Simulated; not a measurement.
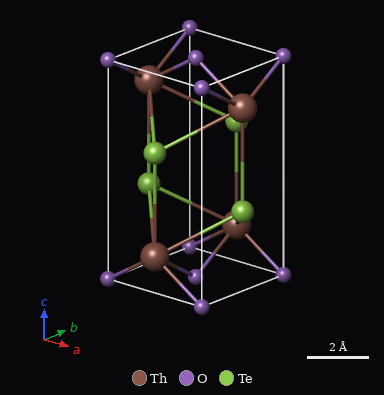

We look at a ball-and-stick model of the crystal from a general direction. The wireframe shows the conventional unit cell.

The bonds drawn are O–Th up to 3.05 Å, Te–Th up to 4.14 Å (cut-off distances).

**Find the formula by counting the atoms in the cell.**

ThTeO. The cell holds 2 Th, 2 Te, 2 O, counting shared atoms by their share.

**Identify the Bravais lattice.**

Primitive tetragonal.

**Is the bonded network molecular, chain-like, layered or three-dimensional?**

The bonds build a three-dimensional framework.

The structure was taken from a structure type known for this compound. It was relaxed with DFT PBEsol, scalar-relativistic, plane waves, PAW under a constraint or pressure on the cell, so some stress remains.

Timing: a run of the PBEsol fixed-volume relaxation behind this (6 atoms in its input) took 14 s on 4 threads of Arm Neoverse V1, with a peak memory of 0.55 GiB. The host was shared, so the time is rough. The program was a development build.
